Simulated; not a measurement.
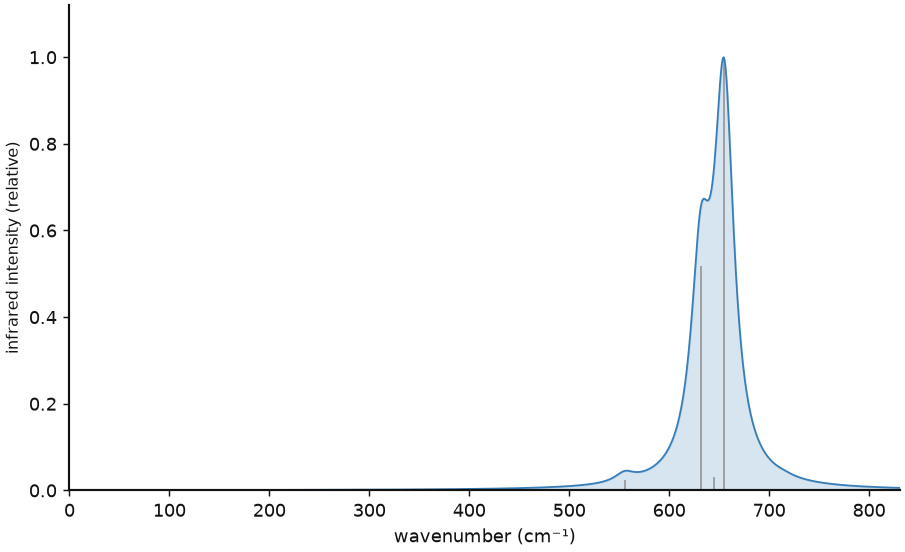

Infrared spectrum of the zone-centre phonons for AlN, space group P6_3mc (No. 186) (cell built by us, not taken from a database). Lines are broadened by Lorentzians of 24 cm⁻¹ full width; the spectrum is scaled to its strongest line. These are zero-field (TO) frequencies; inactive modes don't show.

The strongest infrared line is at 655.0 cm⁻¹, followed by 631.6 (52 % of it).

Computed with an electronic-structure code: perturbation theory at the zone centre of a relaxed insulator, optical modes (intensities summed over a level), dielectric tensors and Born charges, a negative frequency is imaginary, spin-unpolarised plane waves. Level: PBEsol.

- periodic directions: 3
- potentials: PAW
- wave cutoff: 420 eV
- k mesh: 9×9×2

Structure:
```
CELL_PARAMETERS angstrom
3.10332 0.00000 0.00000
-1.55166 2.68755 0.00000
0.00000 0.00000 10.04918
ATOMIC_POSITIONS crystal
Al 0.00000 0.00000 0.99870
Al 0.33333 0.66667 0.24981
Al 0.00000 0.00000 0.49870
Al 0.66667 0.33333 0.74981
N 0.00000 0.00000 0.18824
N 0.33333 0.66667 0.43825
N 0.00000 0.00000 0.68824
N 0.66667 0.33333 0.93825
```

Caveats: response not fully shown to be converged on the k mesh.

Cost: the PBEsol phonon run behind this took 45 s (wall time) on 4 threads of Arm Neoverse V1, with a peak memory of 0.74 GiB. The command was `dft run input.yaml --threads 4 --pin off --max-ram 7372MiB --backend cpu --events-out ev --progress --plain --runs-dir out`. The host was shared, so the time is rough. The program was a development build.
